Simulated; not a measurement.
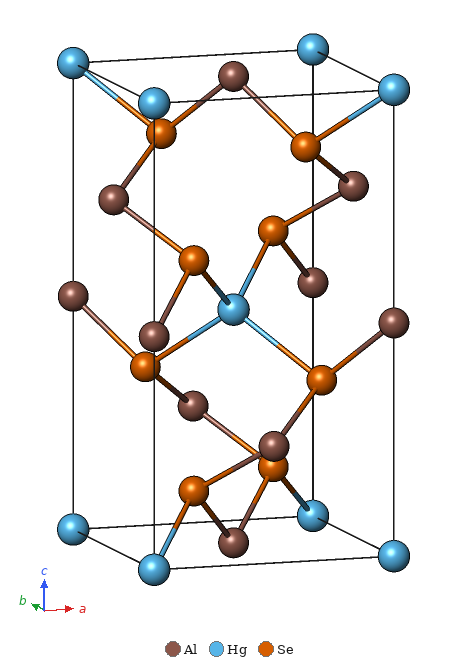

The crystal in a ball-and-stick representation, seen slightly off an axis. The wireframe shows the conventional unit cell. Cell: a = 5.80 Å, b = 5.80 Å, c = 10.84 Å, α = 90.00°, β = 90.00°, γ = 90.00°.

Note that this is a generated cell, made by putting these elements into a known structure type (the compound may or may not exist in this form), and that it hasn't been relaxed. It was run through an electronic-structure code as a DFT input.

### Summary of the structure:

The solid is Al₂HgSe₄. The space group is I-4 (No. 82); the lattice is body-centred tetragonal. With Z = 2, the cell contains 4 Al, 2 Hg, 8 Se. Around each Al lie four Se in a distorted tetrahedral arrangement at about 2.4 to 2.5 Å. The Hg atoms are each bonded to four Se in a tetrahedral arrangement at about 2.7 Å. Around each Se lie two Al and one Hg in a trigonal pyramidal arrangement (about 2.4 to 2.5 Å to Al, 2.7 Å to Hg). The bonds build a three-dimensional framework.

Level of theory and settings: unnamed code, DFT, PAW plane waves, PBE, cutoff 420 eV, k-points about 0.25 Å⁻¹ apart, Methfessel-Paxton smearing of 0.03 eV, no spin polarisation.

### How large a gap does the method give, if there is one?

A semiconductor at this level, with a gap of 1.51 eV on the k-mesh.

### State the Bader charges by element.

Al +2.06 to +2.12 e; Hg +0.37 e; Se -1.14 e.

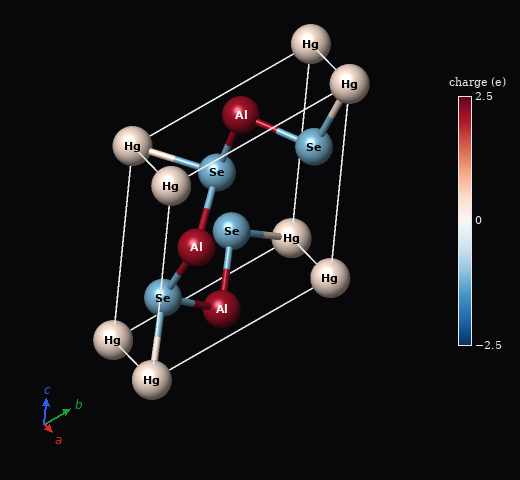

The atoms coloured by those charges. The run's cell of 7 atoms is drawn, so axes and origin can differ from the first picture.

### Do the forces and the stress vanish for this geometry?

No. The largest force is 0.47 eV/Å, on Se. The pressure is 0.7 GPa, so the cell would expand. The stress isn't hydrostatic: its largest component is 1.3 GPa in size.

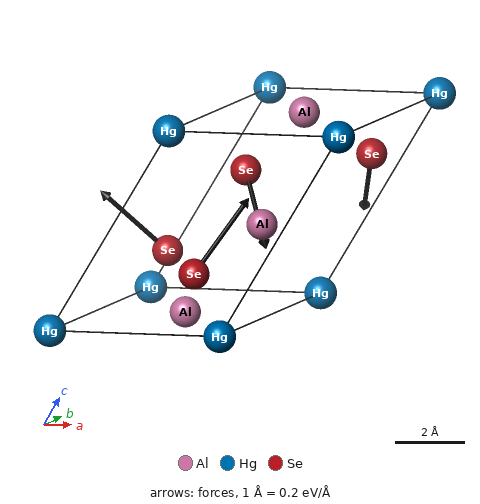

The forces as arrows. The run's cell of 7 atoms is drawn, so axes and origin can differ from the first picture.

The run behind this (7 atoms in its input) needed 2.2 min (wall time) on one thread (processor not recorded). The program was a development build.
